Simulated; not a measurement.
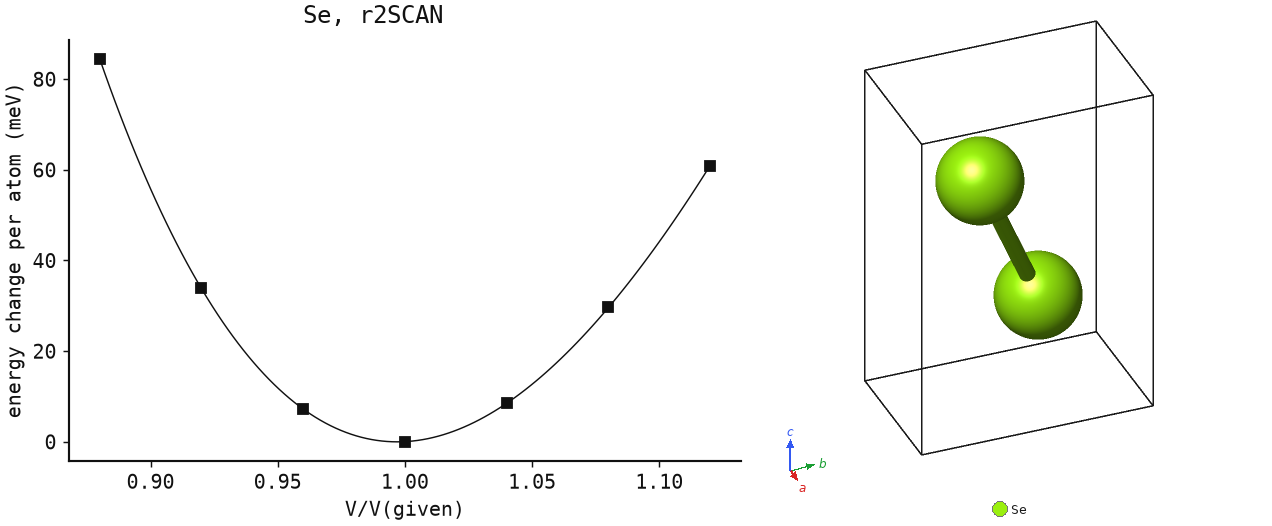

The figure shows the energy change per atom against V/V(given) for Se, space group P6_3/mmc (No. 194). The conventional cell is drawn beside the plot.

Starting cell:
```
CELL_PARAMETERS angstrom
3.64650 0.00000 0.00000
-1.82325 3.15796 0.00000
0.00000 0.00000 3.82963
ATOMIC_POSITIONS crystal
Se 0.33333 0.66667 0.25000
Se 0.66667 0.33333 0.75000
```

Calculation: plane-wave DFT, scalar-relativistic PAW made under PBE with cores redone for the functional, no dispersion; the given relaxed cell is scaled uniformly, energy at zero smearing counts from the unscaled cell, pressure at the given Fermi-Dirac smearing is positive in compression. Level: r2SCAN, no spin polarisation.

- wave cutoff: 500 eV
- smearing width: 0.1 eV
- k mesh: 11×11×9

V(given) is 22.05 Å³/atom.

Question: What equilibrium volume and bulk modulus follow from the curve?

Answer: A third-order Birch–Murnaghan fit gives V0 = 21.98 Å³/atom, B0 = 71.8 GPa and B′ = 4.3.

Run times: 7 timed runs behind this (r2SCAN equation of state; inputs of 2 atoms) took 8.5 to 18 s of wall time each (median 11 s), on one thread of Intel Xeon Platinum 8259CL (Skylake/Cascade Lake). The hosts were shared with other jobs. The program was a development build.
